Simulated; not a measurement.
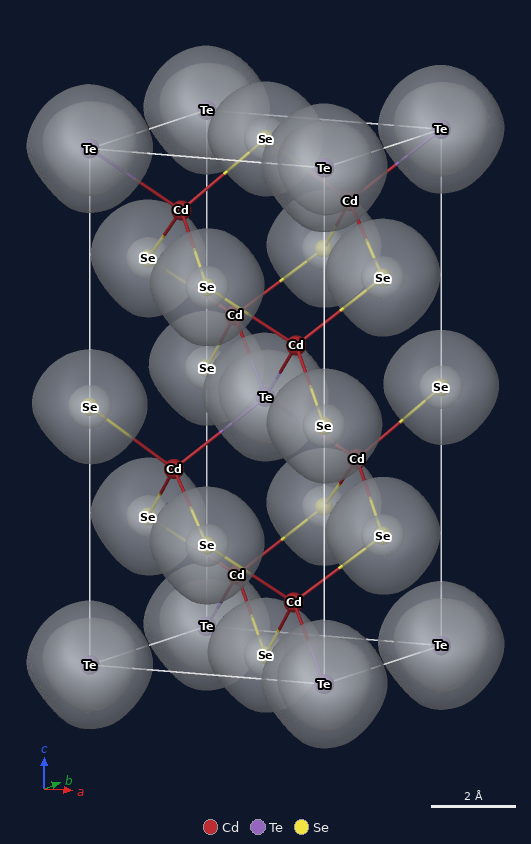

Figure 1: Cd4TeSe3. Isosurface of the electron localisation function at 0.6 (grey), seen at an oblique angle. Core shells and regions of very low density are left out. Sticks mark near contacts.

Space group I-42m; a structure generated by program, which may or may not match a known phase.

Computed with DFT PBE, scalar-relativistic, plane waves, PAW.

Input file:

```
crystal:
  lattice:
    - [-3.1518239, 3.1518239, 6.2949839]
    - [3.1518239, -3.1518239, 6.2949839]
    - [3.1518239, 3.1518239, -6.2949839]
  atoms:
    - { symbol: Cd, position: [0.610274, 0.610274, 0.479133] }
    - { symbol: Cd, position: [0.131141, 0.131141, 0.520867] }
    - { symbol: Cd, position: [0.868859, 0.389726, 0.0] }
    - { symbol: Cd, position: [0.389726, 0.868859, 0.0] }
    - { symbol: Te, position: [0.0, 0.0, 0.0] }
    - { symbol: Se, position: [0.5, 0.5, 0.0] }
    - { symbol: Se, position: [0.75, 0.25, 0.5] }
    - { symbol: Se, position: [0.25, 0.75, 0.5] }
basis:
  ecutwfc: 420
kpoints:
  mp_grid: { grid: [8, 8, 8] }
hamiltonian:
  xc: pbe
scf:
  occupations: { method: gaussian, width: 0.02 }
output:
  forces: true
  stress: true
  eigenvalues: true
  write_density: true
  write_potential: true
  elf: true
  volumetric_format: npy
relax:
  adjacent_minimum: "off"
  f_tol: 0.01
  max_steps: 80
  cell: { stress_tol: 0.05 }
```

Launched as:

```sh
dft run input.yaml --threads 4 --pin off --max-ram 8192MiB --backend cpu --events-out ev --progress --plain --runs-dir out
```

Below, planes, directions and counts refer to the conventional cell (a = 6.30 Å, b = 6.30 Å, c = 12.59 Å, α = 90.00°, β = 90.00°, γ = 90.00°).

Q: Describe the localisation domains.

A: At this value the surface marks out six regions wrapped around Se (the valence shell of each) and two regions wrapped around Te (the valence shell of each), counted in one cell of 16 atoms. Regions shared between cells count once.

Values along the shortest contacts:
Cd–Se (2.69 Å): the ELF is about 0.40 at the midpoint and 0.15 at its lowest between the atoms. Cd–Te (2.84 Å): the ELF is about 0.50 at the midpoint.

Q: Does the calculation make it a metal, or give it a gap?

A: It is gapped, with a Kohn–Sham gap of 0.47 eV on the k-point mesh (the band edges may lie off the mesh, which would make the gap smaller).

The PBE cell relaxation behind this (8 atoms in its input) took 76 s of wall time on 4 threads of Arm Neoverse V2, with a peak memory of 1.4 GiB. The host was shared, and the program was a development build.
